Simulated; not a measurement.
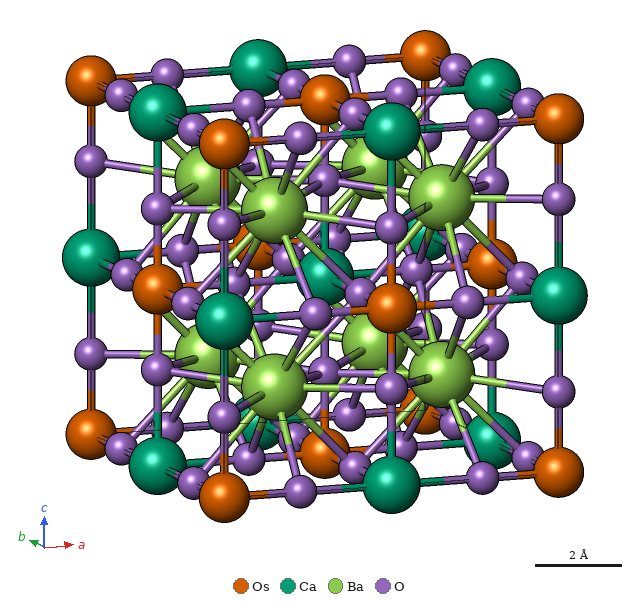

Structure drawing (ball-and-stick), viewed slightly off an axis. The frame is the conventional unit cell; atoms at its boundary are shown with their periodic copies. Cell: a = 8.37 Å, b = 8.37 Å, c = 8.37 Å, α = 90.00°, β = 90.00°, γ = 90.00°.

Provenance: a generated cell, made by putting these elements into a known structure type (the compound may or may not exist in this form); not relaxed. It went into a calculation with the program.

Q: What can be read from this drawing?

A: The structure is one of Ba2CaOsO6. The symmetry is that of Fm-3m (No. 225), on a face-centred cubic lattice. The arrangement is known as double perovskite (elpasolite, K₂NaAlF₆ type). Content of the cell: 8 Ba, 4 Ca, 4 Os, 24 O (Z = 4). Os is linked to six O in an octahedral arrangement at about 1.9 Å. About every Ca there are six O in an octahedral arrangement at about 2.3 Å. Each Ba atom is coordinated by twelve O at about 3.0 Å. About every O there are four Ba, one Os and one Ca in a distorted octahedral arrangement (about 3.0 Å to Ba, 1.9 Å to Os, 2.3 Å to Ca). With all bonds counted the structure is a three-dimensional framework. Leaving out the bonds to Ba and Ca, what remains is separate OsO6 groups.

Electronic-structure method: DFT, PAW plane waves, PBE+U, spin-orbit. Parameters: plane-wave cutoff 420 eV, k-points about 0.33 Å⁻¹ apart, Fermi-Dirac smearing of 0.1 eV, U_eff = 2.58 eV on Os d, around-mean-field double counting, no moments seeded, so the run stays non-magnetic, spinor wavefunctions.

Q: Is the electronic structure metallic or gapped?

A: No gap: in this calculation bands cross the Fermi level.

Q: What net charge does each kind of atom have (Bader)?

A: Ba +1.55 e; Ca +1.52 e; Os +2.46 e; O -1.18 e.

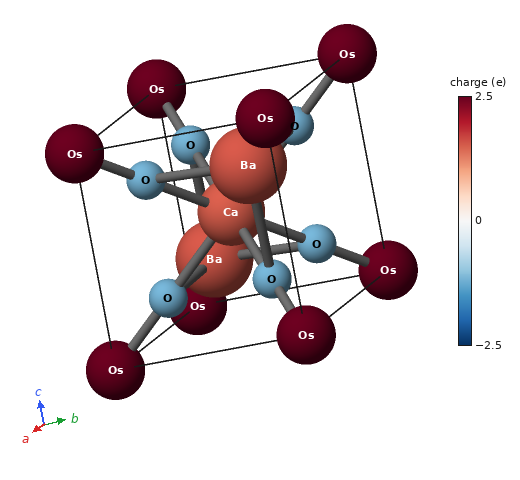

The atoms coloured by those charges. The run's cell of 10 atoms is drawn, so axes and origin can differ from the first picture.

Q: Is the structure in equilibrium?

A: No. The largest force is 0.86 eV/Å, on O. The pressure is 4.1 GPa, so the cell would expand.

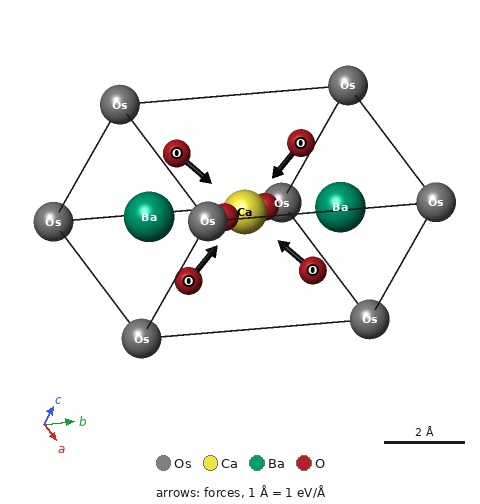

The forces as arrows. The run's cell of 10 atoms is drawn, so axes and origin can differ from the first picture.

Cost: the run behind this (10 atoms in its input) took 84 s of wall time on 4 threads (processor not recorded). The program was a development build.
